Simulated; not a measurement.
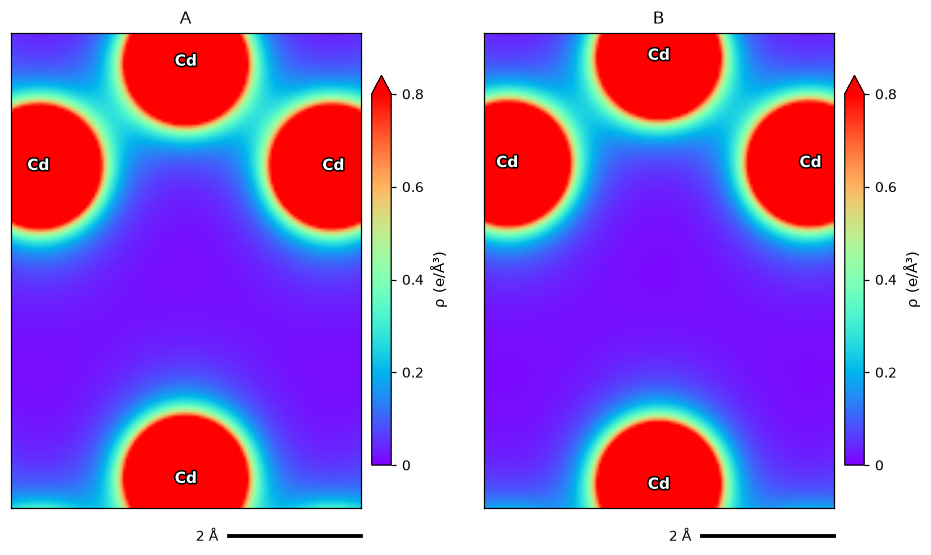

Cd. The valence electron density of two cells that differ in size, on the (011̄) plane of each (indices in the axes of the calculation cell), at one length scale and on one colour scale; one has 31.7 and the other 34.4 Å³ an atom.

Level of theory: DFT, r2SCAN, plane waves (500 eV) with PAW, scalar-relativistic.

In a PAW calculation such maps are meaningful between the atoms, not at the nuclei.

Which is the denser cell? Describe the effect of the change.

Panel A is the smaller cell, by 8 % in volume. From the larger cell to the smaller, the shortest Cd–Cd contact goes from 2.82 to 2.74 Å, and the density at its midpoint from 0.24 to 0.28 e/Å³.

Cost: of two timed runs behind this (inputs of 2 atoms), the shorter needed 15 s of wall time and the longer 21 s, on one thread of Intel Xeon Platinum 8259CL (Skylake/Cascade Lake). The hosts were shared, and the program was a development build.
